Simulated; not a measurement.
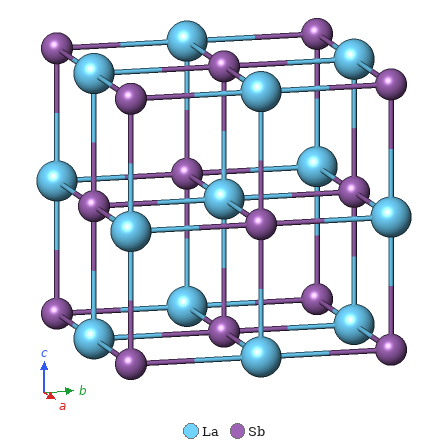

System: LaSb, space group Fm-3m (No. 225) (cell built by us, not taken from a database). The picture shows the conventional cell.

Structure:
```
CELL_PARAMETERS angstrom
0.00000 3.22673 3.22673
3.22673 0.00000 3.22673
3.22673 3.22673 0.00000
ATOMIC_POSITIONS crystal
La 0.50000 0.50000 0.50000
Sb 0.00000 0.00000 0.00000
```

Method: plane-wave density functional theory, PAW datasets, Gaussian smearing 0.15 eV: harmonic lattice thermodynamics at fixed volume from displacements in the supercell given; kB is Boltzmann's constant. Level: PBEsol, no spin polarisation.

- PAW set: soft_2
- wave cutoff: 420 eV
- k mesh of unit cell: 10×10×10
- supercell: (2, 2, 2)

Describe the result: the phonon free energy, phonon entropy and phonon heat capacity against temperature. The temperature takes the values 100, 200, 300, 400, 500, 600, 700, 800, 900, 1000 K.

The phonon free energy falls from 12 meV/atom at temperature 100 K to −502 meV/atom at 1000 K. The phonon entropy rises from 2.196 kB/atom at temperature 100 K to 8.830 kB/atom at 1000 K. The phonon heat capacity rises from 2.482 kB/atom at temperature 100 K to 2.994 kB/atom at 1000 K. The zero point phonon energy is 19.3 meV/atom.

| temperature (K) | phonon free energy (meV/atom) | phonon entropy (kB/atom) | phonon heat capacity (kB/atom) |
| --- | --- | --- | --- |
| 100 | 12 | 2.196 | 2.482 |
| 200 | −16 | 4.072 | 2.857 |
| 300 | −56 | 5.248 | 2.935 |
| 400 | −105 | 6.097 | 2.963 |
| 500 | −161 | 6.759 | 2.976 |
| 600 | −222 | 7.303 | 2.983 |
| 700 | −287 | 7.763 | 2.988 |
| 800 | −355 | 8.162 | 2.991 |
| 900 | −427 | 8.514 | 2.992 |
| 1000 | −502 | 8.830 | 2.994 |

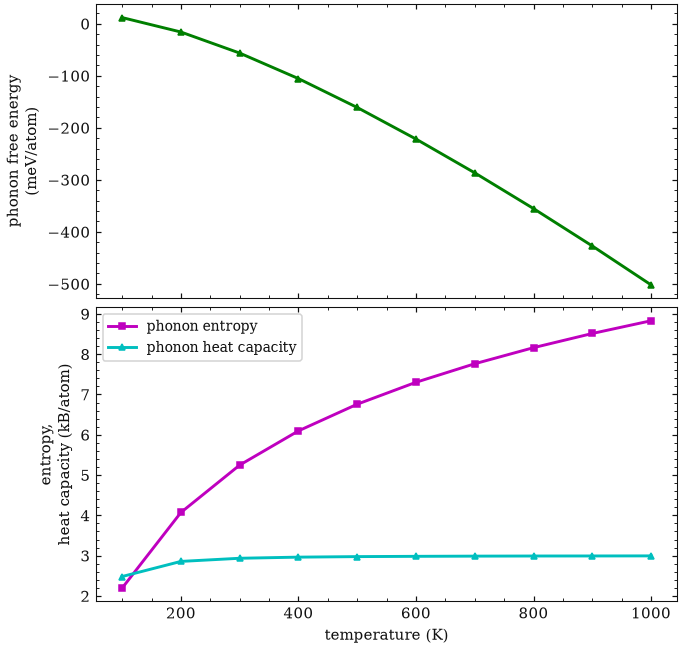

Keep in mind: a metal or a gap under 0.1 eV, low and unstable modes depend on mesh and smearing.

Run time: the PBEsol phonon run behind this took 84 s (wall time) on 4 threads of Intel Xeon Platinum 8259CL (Skylake/Cascade Lake), with a peak memory of 2.3 GiB. The command was `dft run input.yaml --threads 4 --pin off --max-ram 8192MiB --backend cpu --events-out ev --progress --plain --runs-dir out`. The host was shared with other jobs. The program was a development build.
